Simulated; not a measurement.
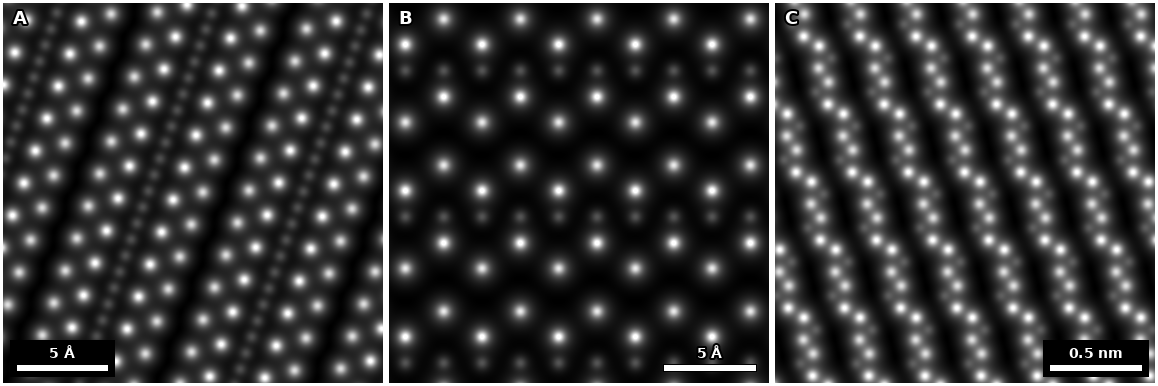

Three views of PbIF (P4/nmm, No. 129) along different zone axes. Computed as the sum of neutral-atom potentials (tabulated electron scattering factors, B = 0.8 Å²) projected along the beam and smoothed by 0.25 Å; brighter is more positive. The display is stretched by a gamma of 0.7; percentages refer to the linear signal. Model: the geometry relaxed (final pressure about 5 GPa) with DFT, PAW plane waves, pbe, spin-orbit; the starting structure was generated, so it need not be a known form of this composition.

```cif
data_structure
_symmetry_space_group_name_H-M 'P 1'
_symmetry_Int_Tables_number 1
_cell_length_a 4.2167
_cell_length_b 4.2167
_cell_length_c 8.0374
_cell_angle_alpha 90.000
_cell_angle_beta 90.000
_cell_angle_gamma 90.000
_cell_volume 142.91
loop_
_atom_site_label
_atom_site_type_symbol
_atom_site_fract_x
_atom_site_fract_y
_atom_site_fract_z
_atom_site_occupancy
Pb1 Pb 0.00000 0.50000 0.17908 1
Pb2 Pb 0.50000 0.00000 0.82092 1
I1 I 0.00000 0.50000 0.64680 1
I2 I 0.50000 0.00000 0.35320 1
F1 F 0.50000 0.50000 0.00000 1
F2 F 0.00000 0.00000 0.00000 1
```

### Match the panels to the zone axes [100], [210] and [211].

A is [210]: projected cell 1.89 × 8.04 Å, 90°, plane group p2mg. B is [100]: projected cell 4.22 × 8.04 Å, 90°, plane group p2mg. C is [211]: projected cell 3.09 × 3.96 Å, 110°, plane group p2.

The run behind this (6 atoms in its input) took 5.9 min of wall time on 2 threads of AMD EPYC 7R43 (Zen 3). Command: `dft run input.yaml --threads 2 --pin off --max-ram 3584MiB --backend cpu --events-out ev --progress --plain --runs-dir out`. The host was shared, and the program was a development build.
